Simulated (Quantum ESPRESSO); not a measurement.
Run report: GaN, single-point calculation

- system: GaN (P-6m2, 2 atoms in the cell)
- method: Kohn-Sham DFT of a periodic cell, PBEsol, PseudoDojo 0.4.1 SR PBEsol standard, no spin polarisation (Quantum ESPRESSO 7.5)

The structure was built on a prototype by a generator; it need not be a known phase.

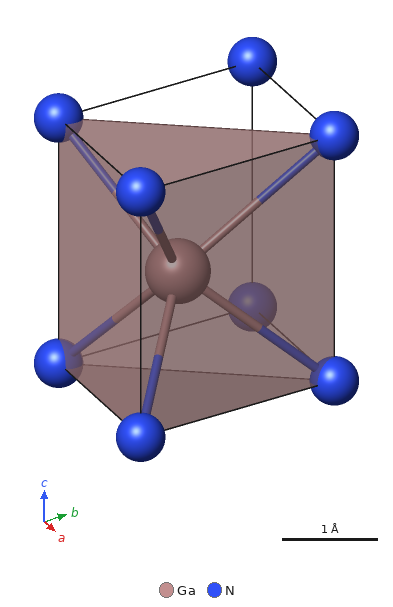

**Figure 1.** The input geometry (polyhedral view of the cell of the calculation, seen slightly off an axis; polyhedra are completed across the faces of the cell). An atom can appear more than once, as a periodic image.

Input
```
&CONTROL
  calculation = 'scf'
  prefix = 'pwscf'
  outdir = './tmp'
  pseudo_dir = './pseudo'
  tprnfor = .true.
  tstress = .true.
  disk_io = 'nowf'
/
&SYSTEM
  ibrav = 0
  nat = 2
  ntyp = 2
  ecutwfc = 84
  nbnd = 15
  occupations = 'smearing'
  smearing = 'fd'
  degauss = 0.03674932
/
&ELECTRONS
  conv_thr = 4d-10
  electron_maxstep = 120
  mixing_beta = 0.5
/
ATOMIC_SPECIES
Ga    69.7230 Ga.upf
N     14.0070 N.upf
CELL_PARAMETERS angstrom
   2.9806400000    0.0000000000    0.0000000000
  -1.4903200000    2.5813100000    0.0000000000
   0.0000000000    0.0000000000    2.6833700000
ATOMIC_POSITIONS crystal
Ga     0.6666700000    0.3333300000    0.5000000000
N      0.0000000000    0.0000000000    0.0000000000
K_POINTS automatic
10 10 10 0 0 0
```

Machine: 1 thread of Arm Neoverse V2, 24 GiB of memory available, shared host.

Launched with:
```bash
OMP_NUM_THREADS=1 pw.x -in pw.in > pw.out
```

The program's output
```
This program is part of the open-source Quantum ESPRESSO suite
     for quantum simulation of materials; please cite
         "P. Giannozzi et al., J. Phys.:Condens. Matter 21 395502 (2009);
         "P. Giannozzi et al., J. Phys.:Condens. Matter 29 465901 (2017);
         "P. Giannozzi et al., J. Chem. Phys. 152 154105 (2020);
          URL
     in publications or presentations arising from this work. More details at

     Message from routine find_sym:
     Not a group! Trying with lower acceptance parameter...
     Message from routine find_sym:
     Symmetry operations form a group
     Message from routine setup:
     using ibrav=0 with symmetry is DISCOURAGED, use correct ibrav instead

     G-vector sticks info
     --------------------
     sticks:   dense  smooth     PW     G-vecs:    dense   smooth      PW
     Sum         745     745    223                14489    14489    2411

     Using Slab Decomposition

     bravais-lattice index     =            0
     lattice parameter (alat)  =       5.6326  a.u.
     unit-cell volume          =     139.3243 (a.u.)^3
     number of atoms/cell      =            2
     number of atomic types    =            2
     number of electrons       =        18.00
     number of Kohn-Sham states=           15
     kinetic-energy cutoff     =      84.0000  Ry
     charge density cutoff     =     336.0000  Ry
     scf convergence threshold =      4.0E-10
     mixing beta               =       0.5000
     number of iterations used =            8  plain     mixing
     Exchange-correlation= PBESOL
                           (   1   4  10   8   0   0   0)

     celldm(1)=   5.632593  celldm(2)=   0.000000  celldm(3)=   0.000000
     celldm(4)=   0.000000  celldm(5)=   0.000000  celldm(6)=   0.000000

     crystal axes: (cart. coord. in units of alat)
               a(1) = (   1.000000   0.000000   0.000000 )
               a(2) = (  -0.500000   0.866025   0.000000 )
               a(3) = (   0.000000   0.000000   0.900266 )

     reciprocal axes: (cart. coord. in units 2 pi/alat)
               b(1) = (  1.000000  0.577350 -0.000000 )
               b(2) = (  0.000000  1.154701  0.000000 )
               b(3) = (  0.000000 -0.000000  1.110782 )

     PseudoPot. # 1 for Ga read from file:
     Ga.upf
     Pseudo is Norm-conserving + core correction, Zval = 13.0
     Generated using ONCVPSP code by D. R. Hamann
     Using radial grid of 1902 points,  6 beta functions with:
                l(1) =   0
                l(2) =   0
                l(3) =   1
                l(4) =   1
                l(5) =   2
                l(6) =   2

     PseudoPot. # 2 for N  read from file:
     N.upf
     Pseudo is Norm-conserving + core correction, Zval =  5.0
     Generated using ONCVPSP code by D. R. Hamann
     Using radial grid of 1058 points,  4 beta functions with:
                l(1) =   0
                l(2) =   0
                l(3) =   1
                l(4) =   1

     atomic species   valence    mass     pseudopotential
     Ga               13.00    69.72300     Ga( 1.00)
     N                 5.00    14.00700     N ( 1.00)

      4 Sym. Ops. (no inversion) found

   Cartesian axes

     site n.     atom                  positions (alat units)
         1        Ga     tau(   1) = (   0.5000050   0.2886723   0.4501332  )
         2        N      tau(   2) = (   0.0000000   0.0000000   0.0000000  )

     number of k points=   186  Fermi-Dirac smearing, width (Ry)=  0.0367

     Number of k-points >= 100: set verbosity='high' to print them.

     Dense  grid:    14489 G-vectors     FFT dimensions: (  36,  36,  30)

     Initial potential from superposition of free atoms

     starting charge      17.9975, renormalised to      18.0000
     Starting wfcs are   13 randomized atomic wfcs +    2 random wfcs

     Self-consistent Calculation

     iteration #  1     ecut=    84.00 Ry     beta= 0.50
     Davidson diagonalization with overlap
     ethr =  1.00E-02,  avg # of iterations =  4.2

     total energy              =    -173.17784074 Ry
     estimated scf accuracy    <       0.44572051 Ry

     iteration #  2     ecut=    84.00 Ry     beta= 0.50
     Davidson diagonalization with overlap
     ethr =  2.48E-03,  avg # of iterations =  2.0

     total energy              =    -173.30951284 Ry
     estimated scf accuracy    <       0.16873014 Ry

     iteration #  3     ecut=    84.00 Ry     beta= 0.50
     Davidson diagonalization with overlap
     ethr =  9.37E-04,  avg # of iterations =  1.7

     negative rho (up, down):  3.852E-07 0.000E+00

     total energy              =    -173.33885347 Ry
     estimated scf accuracy    <       0.00243782 Ry

     iteration #  4     ecut=    84.00 Ry     beta= 0.50
     Davidson diagonalization with overlap
     ethr =  1.35E-05,  avg # of iterations =  2.9

     total energy              =    -173.33918896 Ry
     estimated scf accuracy    <       0.00023031 Ry

     iteration #  5     ecut=    84.00 Ry     beta= 0.50
     Davidson diagonalization with overlap
     ethr =  1.28E-06,  avg # of iterations =  2.5

     total energy              =    -173.33920237 Ry
     estimated scf accuracy    <       0.00000453 Ry

     iteration #  6     ecut=    84.00 Ry     beta= 0.50
     Davidson diagonalization with overlap
     ethr =  2.52E-08,  avg # of iterations =  2.3

     total energy              =    -173.33920344 Ry
     estimated scf accuracy    <       0.00000072 Ry

     iteration #  7     ecut=    84.00 Ry     beta= 0.50
     Davidson diagonalization with overlap
     ethr =  3.98E-09,  avg # of iterations =  1.8

     total energy              =    -173.33920357 Ry
     estimated scf accuracy    <       0.00000004 Ry

     iteration #  8     ecut=    84.00 Ry     beta= 0.50
     Davidson diagonalization with overlap
     ethr =  2.14E-10,  avg # of iterations =  2.0

     total energy              =    -173.33920358 Ry
     estimated scf accuracy    <          9.5E-10 Ry

     iteration #  9     ecut=    84.00 Ry     beta= 0.50
     Davidson diagonalization with overlap
     ethr =  5.28E-12,  avg # of iterations =  2.6

     End of self-consistent calculation

     Number of k-points >= 100: set verbosity='high' to print the bands.

     the Fermi energy is    13.5111 ev

!    total energy              =    -173.33920358 Ry
     estimated scf accuracy    <          2.6E-10 Ry
     smearing contrib. (-TS)   =      -0.02710122 Ry
     internal energy E=F+TS    =    -173.31210236 Ry

     The total energy is F=E-TS. E is the sum of the following terms:
     one-electron contribution =     -39.23714481 Ry
     hartree contribution      =      37.86905085 Ry
     xc contribution           =     -47.51346447 Ry
     ewald contribution        =    -124.43054392 Ry

     convergence has been achieved in   9 iterations

     Forces acting on atoms (cartesian axes, Ry/au):

     atom    1 type  1   force =    -0.00000177    0.00000102    0.00000000
     atom    2 type  2   force =     0.00000177   -0.00000102    0.00000000

     Total force =     0.000003     Total SCF correction =     0.000000

     Computing stress (Cartesian axis) and pressure

          total   stress  (Ry/bohr**3)                   (kbar)     P=      -36.55
  -0.00038659   0.00000001   0.00000000          -56.87        0.00        0.00
   0.00000001  -0.00038658   0.00000000            0.00      -56.87        0.00
   0.00000000   0.00000000   0.00002785            0.00        0.00        4.10

=------------------------------------------------------------------------------=
   JOB DONE.
=------------------------------------------------------------------------------=
```

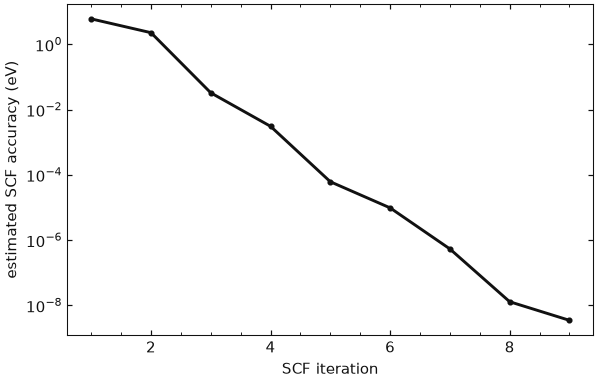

**Figure 2.** Convergence of the self-consistent field: estimated SCF accuracy against the iteration. The field takes 9 iterations in all.

Key numbers

- outcome: converged
- space group (tolerance 0.01 Å): P-6m2 (187)
- electrons treated: 18
- free energy: −2358.4000 eV
- Fermi energy: 13.511 eV
- gap on the k-point mesh: none (metallic)
- pressure: −3.65 GPa
- largest force (length of the vector): under 0.001 eV/Å
- wall time: 54 s
- peak memory: 0.11 GiB

The settings depart from the standard set-up of this series, which can bear on the numbers. Notes on the run: Not a group! Trying with lower acceptance parameter; Symmetry operations form a group; negative rho.
